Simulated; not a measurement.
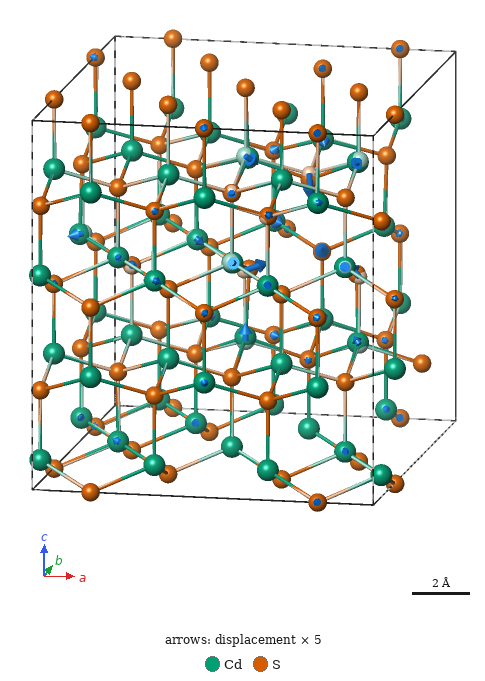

A relaxation of a defect cell of composition Cd47S48 (cell charge +1). The starting structure is drawn faded, the final one solid; blue arrows show the displacements, magnified 5 times.

A ball-and-stick model of the cell of the calculation (origin shifted), seen slightly off an axis.

Theory: DFT, PBEsol, PAW, plane waves. Set-up: plane-wave cutoff 420 eV; k-point mesh 1 × 1 × 1; mesh shifted by (0.25, 0.25, 0.25); collinear spin; atoms relaxed in a fixed cell; force threshold 0.03 eV/Å; at most 80 steps.

What did the optimiser do to the structure, and how much energy did it gain?

Answer. Over 3 geometry steps the energy falls by 0.525 eV per cell of the calculation. The largest force component goes from 0.5 to 0.021 eV/Å. The largest move is that of an S atom, 0.20 Å along [3 2 1]. Largest moves by element: S 0.20 Å, Cd 0.14 Å. The cell doesn't change. Some distances before and after: Cd–S 2.554 → 2.471 Å, Cd–S 2.464 → 2.546 Å, Cd–S 2.546 → 2.485 Å, Cd–S 2.491 → 2.550 Å. Bond angles that change, for instance: S–Cd–S 107.3° → 114.7°, S–Cd–S 108.7° → 115.5°, S–Cd–S 108.2° → 114.9°.

Limits of the set-up: the cell is charged, on a uniform background, and energies carry no finite-size correction.

The PBEsol relaxation behind this (95 atoms in its input) took 11 s (wall time) on one NVIDIA GB200 GPU, with 8 threads of Arm Neoverse V2. The command was `dft run in.yaml --threads 8 --pin off --max-ram 118750MiB --runs-dir r --events-out ev --progress --plain --backend cuda --devices 0, --max-vram 170GiB`. The host was shared with other jobs. The program was a development build.
